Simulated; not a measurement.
## Two runs on B3N2

System: B3N2 (P-6m2, 5 atoms in the cell).
Method of run A: DFT PBE, scalar-relativistic, plane waves, PAW, no spin polarisation.

The structure was made by a generator, so it may or may not be a known phase. Text and figures count atoms from 1; the logs count them from 0 in places.

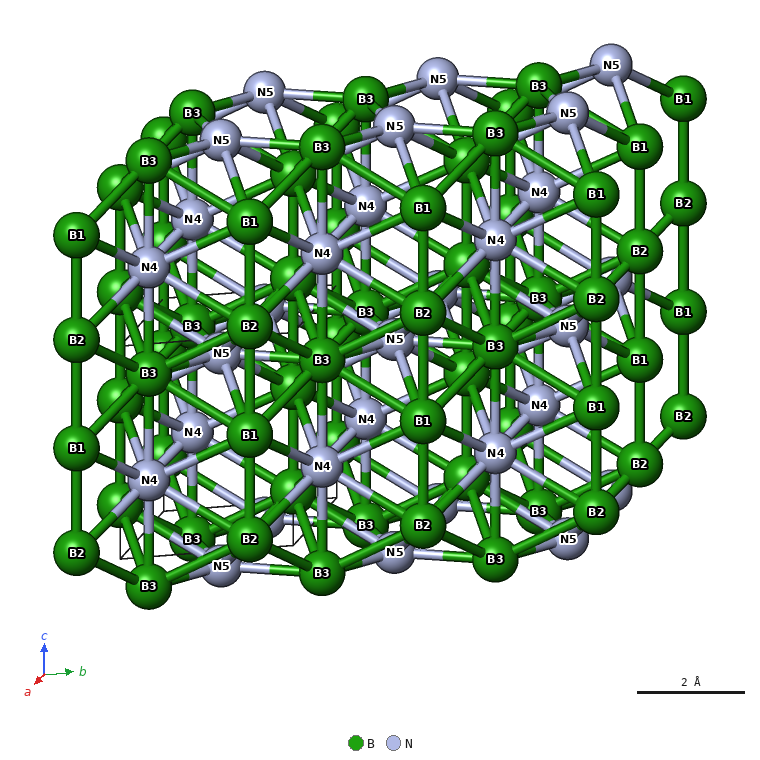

**Figure 1.** The structure as given in the input (ball-and-stick view of the cell of the calculation, repeated 2 × 3 × 2, seen slightly off an axis; atoms are numbered from 1 in the order of the input). An atom can appear more than once, as a periodic image.

## Input, run A
```yaml
crystal:
  lattice:
    - [3.38306908, 0.0, 0.0]
    - [-1.69153454, 2.92982377, 0.0]
    - [0.0, 0.0, 4.15428624]
  atoms:
    - { symbol: B, position: [0.0, 0.0, 0.74540001] }
    - { symbol: B, position: [0.0, 0.0, 0.25459999] }
    - { symbol: B, position: [0.66666667, 0.33333333, 0.0] }
    - { symbol: "N", position: [0.66666667, 0.33333333, 0.5] }
    - { symbol: "N", position: [0.33333333, 0.66666667, 0.0] }
basis:
  ecutwfc: 420
kpoints:
  mp_grid: { grid: [6, 6, 4] }
hamiltonian:
  xc: pbe
scf:
  occupations: { method: gaussian, width: 0.1 }
  lower_state_search: "off"
output:
  forces: true
  stress: true
  eigenvalues: true
```

Command:
```bash
dft run input.yaml --threads 1 --pin off --max-ram 2560MiB --backend cpu --events-out ev --progress --plain --runs-dir out
```

Hardware: 1 thread of Intel Xeon @ 2.50GHz (Skylake/Cascade Lake), 189 GiB of memory available, shared host.

## Output, shortened to warnings, some set-up lines, iterations and results (run A)
```
Basis set: ecut = 420 eV, 805 PW (Γ), exchange–correlation on 48×48×60 points (8 copies of the dense FFT grid, shifted against one another)
Symmetry: 12 space group operations
k-points: 21 of 144 (time reversal used)
Initial density: superposition of atomic densities (neutral atoms: chi_scale 0, normalization atom), corrected by the library's trained network
[...]
SCF iter   1: F=—  HF=-1224.430107 eV  |F-HF|=—  |Δ(HF+E_count)|=         —  Δρ=5.73e-3  dr2=1.45e-2  ethr=1.77e-3  ⟨swp⟩=5.0  Hψ=1578  notcnv=0
SCF iter   2: F=—  HF=-1224.428117 eV  |F-HF|=—  |Δ(HF+E_count)|=   1.99e-3  Δρ=3.52e-3  dr2=6.19e-3  ethr=7.61e-5  ⟨swp⟩=1.0  Hψ=484  notcnv=0
SCF iter   3: F=—  HF=-1224.427469 eV  |F-HF|=—  |Δ(HF+E_count)|=   6.48e-4  Δρ=4.11e-4  dr2=6.17e-5  ethr=3.26e-5  ⟨swp⟩=2.6  Hψ=478  notcnv=0
SCF iter   4: F=—  HF=-1224.427498 eV  |F-HF|=—  |Δ(HF+E_count)|=   2.98e-5  Δρ=1.30e-4  dr2=1.46e-5  ethr=3.25e-7  ⟨swp⟩=2.2  Hψ=484  notcnv=0
SCF iter   5: F=—  HF=-1224.427497 eV  |F-HF|=—  |Δ(HF+E_count)|=   1.82e-6  Δρ=2.93e-5  dr2=2.68e-7  ethr=7.71e-8  ⟨swp⟩=2.0  Hψ=434  notcnv=0
SCF iter   6: F=-1224.427497 eV  HF=-1224.427497 eV  |F-HF|=8.38e-9  |Δ(HF+E_count)|=   9.65e-8  Δρ=7.91e-6  dr2=1.58e-8  ethr=5.26e-10  ⟨swp⟩=6.1  Hψ=1228  notcnv=0
SCF 1 converged in 6 iterations: F = -1224.427497 eV  dr2 = 1.58e-8
SCF converged after 6 iterations
Free energy (F): -1224.427497 eV
Harris-Foulkes:  -1224.427497 eV  (|F-HF|=8.38e-9)
Internal energy: -1224.410121 eV  (E = F + TS)
E sigma→0 (E₀):  -1224.418809 eV
Entropy (-TS):   -0.017376 eV (-3.475 meV/atom)
Fermi energy:    8.935515 eV
--- Per-component energies (eV) ---
  E_band       = 26.790853
  E_kinetic    = 365.646046
  E_local      = -379.473719  (includes V_loc(G=0)·N_el)
  E_nonlocal   = 130.317868
  E_hartree    = 102.774783
  E_xc         = -206.291162
  E_vxc        = -253.880746  (∫ρ·V_xc dr)
  E_paw        = -485.737992  (= ΣΔE_a)
  E_vpaw       = -41.366918  (= ΣTr[D̂ρ^β])
  E_aug_tail   = 0.000155  (compensation charges beyond the density's cutoff)
  E_ewald      = -751.646101
  E_smearing   = -0.017376  (= −TS)
  E_closure    = 0.000000  (closes the sum)
  Σ components = -1224.427497   (vs F -1224.427497, Δ=0.00e0)
--- Forces (eV/Å), atoms counted from 1 ---
  atom   1  B     -0.00000000     0.00000000    -0.93835314
  atom   2  B     -0.00000000     0.00000000     0.93835314
  atom   3  B      0.00000000    -0.00000000    -0.00000000
  atom   4  N      0.00000000    -0.00000000    -0.00000000
  atom   5  N      0.00000000    -0.00000000    -0.00000000
  max |Σ_I F_I| component: 8.60e-16 eV/Å
--- Stress (GPa, compression-positive) ---
      -23.604696       0.000000      -0.000000
        0.000000     -23.604696      -0.000000
       -0.000000      -0.000000     -39.974083
  P = ⅓ Tr σ = -29.0612 GPa (-290.612 kbar)
```

The input of run B differs as follows (lines with − go, lines with + come):
```diff
-    - { symbol: "N", position: [0.66666667, 0.33333333, 0.5] }
-    - { symbol: "N", position: [0.33333333, 0.66666667, 0.0] }
+    - { symbol: "N", position: [0.66666667, 0.33333333, 0.5], spin: 1.0 }
+    - { symbol: "N", position: [0.33333333, 0.66666667, 0.0], spin: 1.0 }
+  populations: true
+magnetization:
+  spin_polarized: true
```

What does this change do to the results?

The energy is the same within 0.01 meV per atom. With spin allowed, the absolute moment of the cell comes to 0.00 μB. The SCF takes 24 iterations against 6. On the same kind of shared host run B took about 4.8 times as long. The two runs start from different initial densities, which also moves the count.

## Output, shortened to warnings, some set-up lines, iterations and results (run B)
```
WARN: the starting moments were not kept: the SCF closed with an absolute magnetisation of 2.5e-5 μB, where they sum to 2 μB in size (2 sites). That is at most 0.1 of that sum. Measured as dr2_m measures the in/out step, that magnetisation stands 1.0e-10 eV from none, at or under the dr2_threshold of 1.0e-7 eV: it is no larger than a step whose dr2_m would equal this threshold. The system may …
Basis set: ecut = 420 eV, 805 PW (Γ), exchange–correlation on 48×48×60 points (8 copies of the dense FFT grid, shifted against one another)
Symmetry: 12 space group operations
k-points: 21 of 144 (time reversal used)
Initial density: superposition of atomic densities (chi_scale 0.1, normalization cell, long waves kept (reshape's long-wave potential 0.04 eV rms))
[...]
SCF iter   1: F=—  HF=-1224.144594 eV  |F-HF|=—  |Δ(HF+E_count)|=         —  Δρ=4.46e-2 (↑4.09e-2 ↓4.46e-2)  dr2=8.28e-1  dr2_m=4.98e-1  M=0.489 μB ∫|m|=0.636 μB  β_m=0.30  …
SCF iter   2: F=—  HF=-1224.234669 eV  |F-HF|=—  |Δ(HF+E_count)|=   9.01e-2  Δρ=3.29e-2 (↑3.09e-2 ↓3.29e-2)  dr2=2.77e-1  dr2_m=2.98e-1  M=0.446 μB ∫|m|=0.536 μB  β_m=0.30  …
SCF iter   3: F=—  HF=-1224.303376 eV  |F-HF|=—  |Δ(HF+E_count)|=   6.87e-2  Δρ=2.43e-2 (↑2.43e-2 ↓2.35e-2)  dr2=1.68e-1  dr2_m=1.84e-1  M=0.409 μB ∫|m|=0.447 μB  β_m=0.30  …
SCF iter   4: F=—  HF=-1224.336499 eV  |F-HF|=—  |Δ(HF+E_count)|=   3.31e-2  Δρ=1.71e-2 (↑1.61e-2 ↓1.71e-2)  dr2=5.76e-3  dr2_m=1.03e-1  M=0.426 μB ∫|m|=0.439 μB  β_m=0.30  …
SCF iter   5: F=—  HF=-1224.367860 eV  |F-HF|=—  |Δ(HF+E_count)|=   3.14e-2  Δρ=1.35e-2 (↑1.35e-2 ↓1.31e-2)  dr2=1.47e-3  dr2_m=6.65e-2  M=0.391 μB ∫|m|=0.397 μB  β_m=0.30  …
[... 15 lines ...]
SCF iter  21: F=—  HF=-1224.427497 eV  |F-HF|=—  |Δ(HF+E_count)|=   8.15e-8  Δρ=9.00e-6 (↑5.97e-6 ↓9.00e-6)  dr2=1.33e-7  dr2_m=6.84e-9  M=0.001 μB ∫|m|=0.001 μB  β_m=0.67  …
SCF iter  22: F=-1224.427497 eV  HF=-1224.427497 eV  |F-HF|=2.92e-8  |Δ(HF+E_count)|=   2.58e-9  Δρ=4.80e-6 (↑3.28e-6 ↓4.80e-6)  dr2=3.52e-8  dr2_m=2.45e-9  M=0.000 μB …
SCF iter  23: F=-1224.427497 eV  HF=-1224.427497 eV  |F-HF|=3.60e-9  |Δ(HF+E_count)|=   4.36e-9  Δρ=1.61e-6 (↑1.17e-6 ↓1.61e-6)  dr2=4.30e-9  dr2_m=2.81e-10  M=0.000 μB …
SCF iter  24: F=-1224.427497 eV  HF=-1224.427497 eV  |F-HF|=1.27e-10  |Δ(HF+E_count)|=  5.42e-10  Δρ=3.12e-7 (↑2.85e-7 ↓3.12e-7)  dr2=1.56e-10  dr2_m=8.68e-12  M=0.000 μB …
SCF 1 converged in 24 iterations: F = -1224.427497 eV  dr2 = 1.56e-10
SCF converged after 24 iterations
Magnetization: 0.0000 μB (9.5000 up, 9.5000 down)
Absolute magnetization: 0.0000 μB (∫|ρ↑−ρ↓|, with the PAW one-centre terms)
Spin contamination: 0.0000 ħ² per cell (⟨S²⟩ above its minimum at these occupations)
Per-site moments (μB) at R_I (Å): [(3.0513324538626406e-6, 0.8410560549920615), (3.0513324535779155e-6, 0.8410560549920615), (3.822941782645409e-6, 0.8057015362051766), (6.550942923675643e-6, 0.8568215370000001), (1.963705041426369e-6, 0.8057015362051766)]
Free energy (F): -1224.427497 eV
Harris-Foulkes:  -1224.427497 eV  (|F-HF|=1.27e-10)
Internal energy: -1224.410121 eV  (E = F + TS)
E sigma→0 (E₀):  -1224.418809 eV
Entropy (-TS):   -0.017376 eV (-3.475 meV/atom)
Fermi energy:    8.935543 eV
--- Per-component energies (eV) ---
  E_band       = 26.791484
  E_kinetic    = 365.645483
  E_local      = -379.472140  (includes V_loc(G=0)·N_el)
  E_nonlocal   = 130.317586
  E_hartree    = 102.773822
  E_xc         = -206.291095
  E_vxc        = -253.880662  (∫ρ·V_xc dr)
  E_paw        = -485.737831  (= ΣΔE_a)
  E_vpaw       = -41.366732  (= ΣTr[D̂ρ^β])
  E_aug_tail   = 0.000155  (compensation charges beyond the density's cutoff)
  E_ewald      = -751.646101
  E_smearing   = -0.017376  (= −TS)
  E_closure    = 0.000000  (closes the sum)
  Σ components = -1224.427497   (vs F -1224.427497, Δ=0.00e0)
--- Forces (eV/Å), atoms counted from 1 ---
  atom   1  B     -0.00000000     0.00000000    -0.93830701
  atom   2  B     -0.00000000     0.00000000     0.93830701
  atom   3  B      0.00000000    -0.00000000    -0.00000000
  atom   4  N      0.00000000    -0.00000000    -0.00000000
  atom   5  N      0.00000000    -0.00000000    -0.00000000
  max |Σ_I F_I| component: 8.79e-16 eV/Å
--- Stress (GPa, compression-positive) ---
      -23.604752       0.000000      -0.000000
        0.000000     -23.604752      -0.000000
       -0.000000      -0.000000     -39.974028
  P = ⅓ Tr σ = -29.0612 GPa (-290.612 kbar)
--- Löwdin populations: 5 sites ---
  site symbol       q [e]    m [muB]
     0      B      2.7532     0.0000
     1      B      2.7532     0.0000
     2      B      2.7883     0.0000
     3      N      5.2631     0.0000
     4      N      5.3194     0.0000
  spilling = 0.006465 (of n_electrons = 19.000000)
```

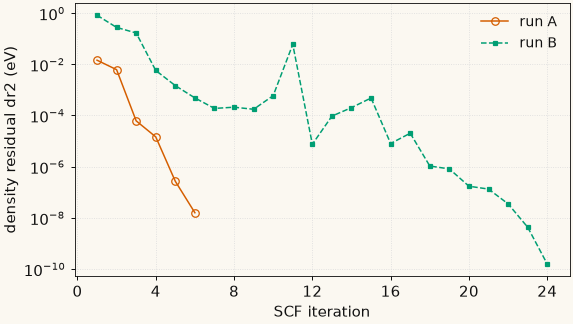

**Figure 2.** Convergence of the two runs: density residual dr2 against the SCF iteration. Run A takes 6 iterations in all, and run B takes 24.

## The two runs side by side

| quantity | run A | run B |
| --- | --- | --- |
| outcome | converged | converged |
| free energy per atom (eV) | −244.8855 | −244.8855 |
| energy per atom, smearing taken to zero (eV) | −244.8838 | −244.8838 |
| gap on the mesh (eV) | 0.00 | 0.00 |
| pressure (GPa) | −29.06 | −29.06 |
| largest force (eV/Å) | 0.938 | 0.938 |
| SCF iterations | 6 | 24 |
| irreducible k-points | 21 | 21 |
| plane waves at Γ | 805 | 805 |
| net moment of the cell (μB) | – | 0.00 |
| absolute moment of the cell (μB) | – | 0.00 |
| wall time (shared host) | 3.6 s | 17 s |

For both runs: The cell is under a tension of 29 GPa at this level, so it is not at its volume of zero pressure. For run A: The cell holds an odd number of electrons but the run has no spin polarisation. For run B: Warnings: starting moments were lost or changed.
